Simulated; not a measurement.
RhO2

Input

```
crystal:
  lattice:
    - [0.0, 2.39676113, 2.39676113]
    - [2.39676113, 0.0, 2.39676113]
    - [2.39676113, 2.39676113, 0.0]
  atoms:
    - { symbol: Rh, position: [0.0, 0.0, 0.0] }
    - { symbol: O, position: [0.25, 0.25, 0.25] }
    - { symbol: O, position: [0.75, 0.75, 0.75] }
hamiltonian:
  xc: pbe
  pseudopotentials: { kind: paw }
kpoints:
  mp_grid: { grid: [7, 7, 7] }
  band_path:
    path:
      - [[0.0, 0.0, 0.0], [0.5, 0.0, 0.5], [0.5, 0.25, 0.75], [0.375, 0.375, 0.75], [0.0, 0.0, 0.0], [0.5, 0.5, 0.5], [0.625, 0.25, 0.625], [0.5, 0.25, 0.75], [0.5, 0.5, 0.5], [0.375, 0.375, 0.75]]
      - [[0.625, 0.25, 0.625], [0.5, 0.0, 0.5]]
    npoints: 14
scf:
  occupations: { method: fermi_dirac, width: 0.05 }
  n_extra_bands: 7
output:
  forces: true
  stress: true
  eigenvalues: true
  fatbands: false
  write_density: true
  write_potential: true
  elf: true
  volumetric_format: npy
```

Launched as:

```sh
dft run input.yaml --threads 2 --pin off --max-ram 5632MiB --backend cpu --events-out ev --progress --plain --runs-dir out
```

Below, planes, directions and counts refer to the conventional cell (a = 4.79 Å, b = 4.79 Å, c = 4.79 Å, α = 90.00°, β = 90.00°, γ = 90.00°).

Space group Fm-3m; a generated structure, not necessarily the stable one; built by placing these elements on a known structure type; computed pressure about 22 GPa in this cell.

Computed with an electronic-structure code, Kohn-Sham DFT of a periodic cell, PBE, built-in PAW.

In a PAW calculation such maps are meaningful between the atoms, not at the nuclei.

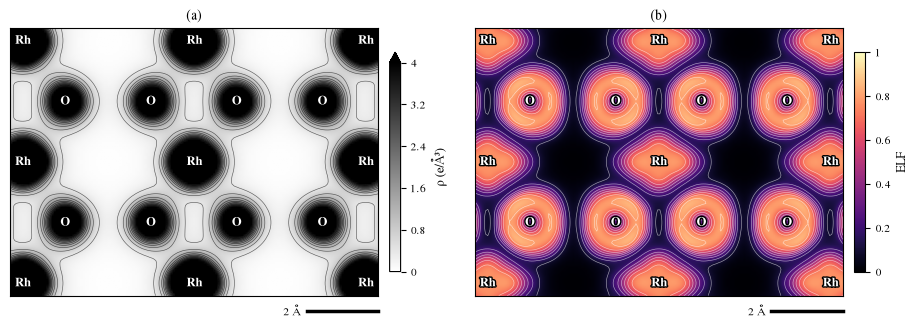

Figure 1. (a) valence pseudo-density; (b) electron localisation function on the (110) plane of the conventional cell.

> Interpret the plot.

- The plane passes through Rh and O nuclei.
- Rh–O (2.08 Å): the density is about 0.7 e/Å³ at the midpoint; the ELF peaks at about 0.85 in the valence shell of O, 0.6 Å from its nucleus, and is about 0.20 at the midpoint.
- Between the atoms the lowest density in this plane is 0.02 e/Å³.
- The features right at Rh lie inside the PAW spheres, where the map follows smoothed inner orbitals and isn't to be read closely.

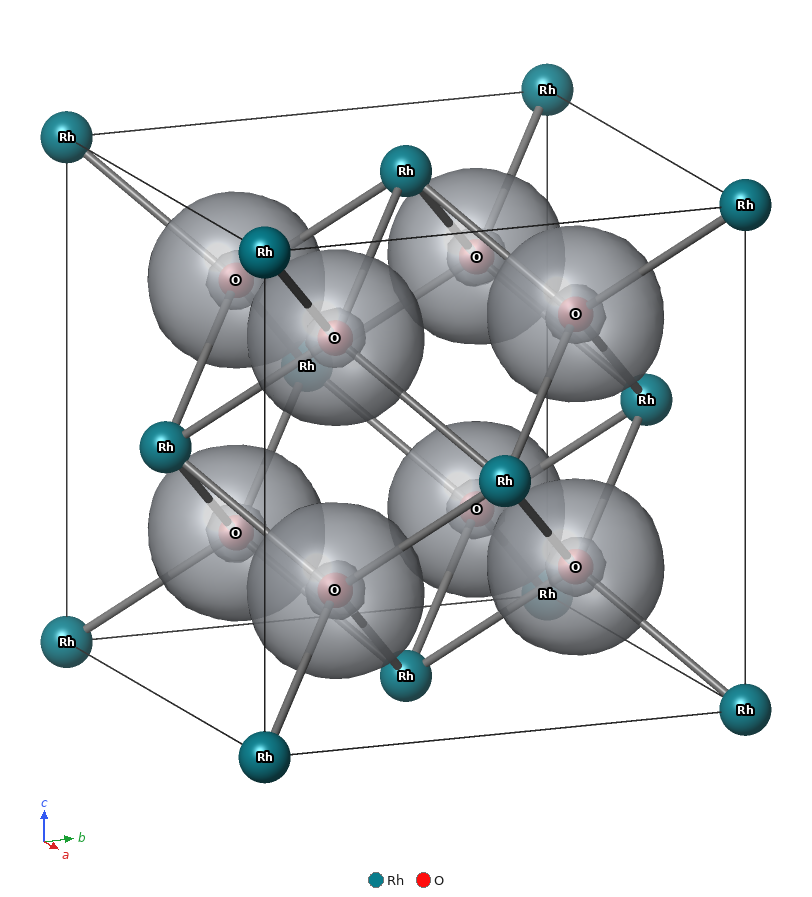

Figure 2. Isosurface of the ELF at 0.6 (grey), seen slightly off an axis. Core shells and regions of very low density are left out. Sticks mark near contacts.

> What do the ELF domains correspond to?

The ELF exceeds this value in eight regions wrapped around O (the valence shell of each), counted in one cell of 12 atoms. Any copies at cell faces, edges or corners count once.

> Does the calculation give a band gap?

It has no gap at the Fermi level in this calculation; for some compounds with open d or f shells that is a failure of the functional, or of the magnetic order tried, and not a property.

The PBE band structure behind this (3 atoms in its input) took 1.2 s (wall time) on 2 threads of Arm Neoverse V2, with a peak memory of 0.3 GiB. The host was shared, and the program was a development build.
